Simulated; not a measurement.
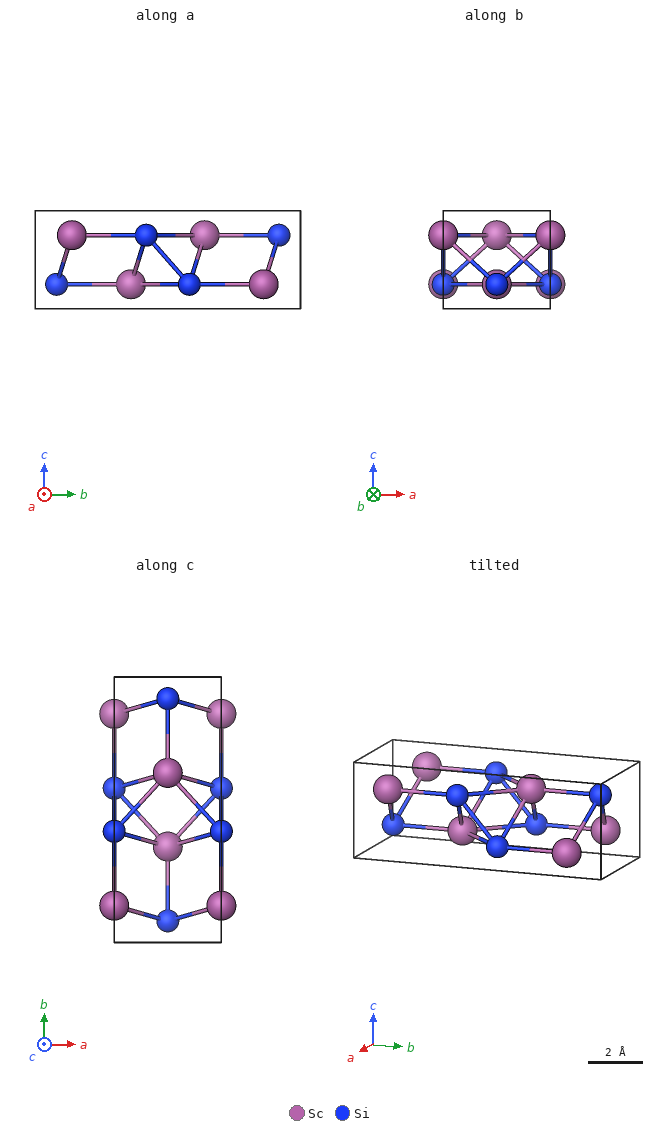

An orthographic ball-and-stick view of the structure, along the a axis, along the b axis, along the c axis and slightly off an axis. The parallelepiped is the conventional unit cell.

Lattice parameters: a = 4.026 Å, b = 9.974 Å, c = 3.688 Å, α = 90.00°, β = 90.00°, γ = 90.00°.

### Express the structure as a table of Wyckoff sites, with free fractional coordinates to two decimals.

Space group Cmcm (No. 63).
```
atom  site     x     y     z
  Sc    4c  0.00  0.14  0.75
  Si    4c  0.00  0.42  0.75
```

The model was built from a structure type filled with these elements by a generator (whether the compound takes this form wasn't checked). It was relaxed at fixed volume with DFT PBE, scalar-relativistic, plane waves, PAW.

Run time: the PBE fixed-volume relaxation behind this (4 atoms in its input) took 30 s on 2 threads of Arm Neoverse V2, with a peak memory of 0.52 GiB. The host was shared, so the time is rough. The program was a development build.
